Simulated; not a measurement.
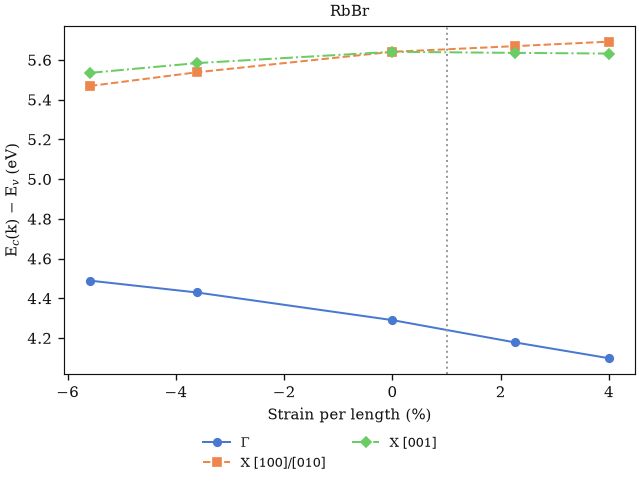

Lowest conduction level at each named k point, counted from the valence-band top at Γ. One run is left out (dotted line).

System: rocksalt RbBr, space group Fm-3m, 2 atoms in the primitive cell, relaxed with r2SCAN; unstrained, cubic a = 6.922 Å. The cell is strained biaxially in the xy plane; the length along z is relaxed again with r2SCAN. Points keep the names of the unstrained cell; those that the strain makes unlike carry their directions on the cubic axes x, y, z. Computed with an electronic-structure code: PBE, built-in PAW set, no spin polarisation, no spin-orbit coupling, 6×6×6 k mesh, 420 eV cutoff.

| strain | Γ (eV) | X [100]/[010] (eV) | X [001] (eV) |
| --- | --- | --- | --- |
| −5.59 % | 4.49 | 5.47 | 5.54 |
| −3.61 % | 4.43 | 5.54 | 5.58 |
| 0 % | 4.29 | 5.64 | 5.64 |
| +2.27 % | 4.18 | 5.67 | 5.64 |
| +4 % | 4.10 | 5.69 | 5.63 |

### Estimate the values at +1 %.

Fits through the other points give 4.24 eV at Γ, 5.66 eV at X [100]/[010] and 5.64 eV at X [001] (parabolas). The run itself gives 4.24, 5.65 and 5.64 eV, within 0.01 eV of the estimates.

### How does the strain split the X points of the conduction band?

Unstrained, the X points are equivalent. At −5.59 % the lowest conduction level is 5.47 eV at X [100]/[010] and 5.54 eV at X [001] above the valence top, a splitting of 0.07 eV, or 12 meV for each 1 % of strain on average.

The strain splits the threefold valence top at Γ, and levels count from its highest part. Spin-orbit coupling is left out, which matters for Br. LDA, GGA and most meta-GGA functionals understate gaps.

Run times: 6 timed runs behind this (PBE single point; inputs of 2 atoms) took 0.78 to 4.7 s of wall time each (median 1.7 s), on 2 to 4 threads (processor not recorded). Launch command of the longest: `dft run input.yaml --threads 4 --pin off --max-ram 3686MiB --backend cpu --events-out ev --progress --plain --runs-dir out`. The program was a development build.
